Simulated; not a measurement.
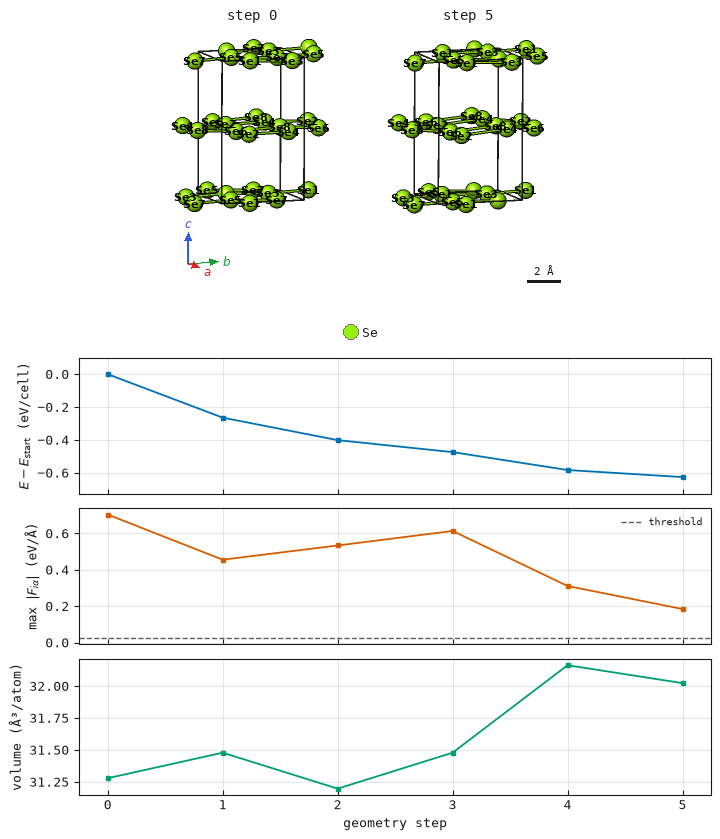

First and last geometry of a relaxation of a crystal of Se (a generated structure, set up in P1) (coarse preliminary run), with the history of the run. The picture is a ball-and-stick view of the cell of the calculation, seen slightly off an axis.

Level of theory: DFT PBE, scalar-relativistic, plane waves, PAW. Settings: plane-wave cutoff 420 eV; k-point mesh 4 × 4 × 4; occupations gaussian; smearing width 0.2 eV; no spin polarisation; cell and atoms relaxed; force threshold 0.025 eV/Å; at most 60 steps.

**Read the history and describe the run.**

The run was cut off at its time limit before the relaxation converged, so the last structure is only a point on the way. The largest move relative to the cell is that of Se5, 0.38 Å roughly along [−1 3 −1]. Cell: a 5.333 → 5.402 Å (+1.3 %), b 5.284 → 5.369 Å (+1.6 %), c 8.881 → 8.836 Å (−0.5 %), α 89.3° → 89.0°, β 89.4° → 89.7°, γ 89.7° → 89.3°. Volume +2.4 %. Among the contacts that change: Se2–Se4 2.523 → 2.914 Å, Se2–Se4 (another image) 2.762 → 2.484 Å, Se3–Se7 2.683 → 2.960 Å, Se2–Se6 2.683 → 2.953 Å. Among the angles between lasting bonds that change: Se1–Se5–Se7 102.6° → 89.2°, Se3–Se1–Se5 78.2° → 90.7°, Se1–Se5–Se7 77.8° → 89.5°. The space group stays P1 (No. 1). The energy falls by 0.626 eV per cell of the calculation in 5 geometry steps. The largest force component goes from 0.7 to 0.18 eV/Å. Pressure: 0.25 GPa at the start and 0.16 GPa at the end.

| step | E − E(0), meV/atom | largest force component, eV/Å | pressure, GPa | volume, Å³/atom |
| --- | --- | --- | --- | --- |
| 0 | 0.00 | 0.7037 | 0.25 | 31.279 |
| 1 | -33.04 | 0.4555 | -0.19 | 31.478 |
| 2 | -50.13 | 0.5338 | 0.53 | 31.197 |
| 3 | -59.24 | 0.6135 | 1.45 | 31.479 |
| 4 | -72.86 | 0.3111 | -0.82 | 32.163 |
| 5 | -78.23 | 0.1844 | 0.16 | 32.023 |

Limits of the set-up: without a dispersion correction the spacing of layers or molecules that only dispersion holds together is unreliable.

Time and hardware: the PBE cell relaxation behind this (8 atoms in its input) was stopped at its time limit after 6.5 min of wall time on one thread of Intel Xeon at 2.7 GHz, with a peak memory of 0.75 GiB. Launch command: `dft run input.yaml --threads 1 --pin off --max-ram 2560MiB --backend cpu --events-out ev --progress --plain --runs-dir out`. The host was shared with other jobs. The program was a development build.
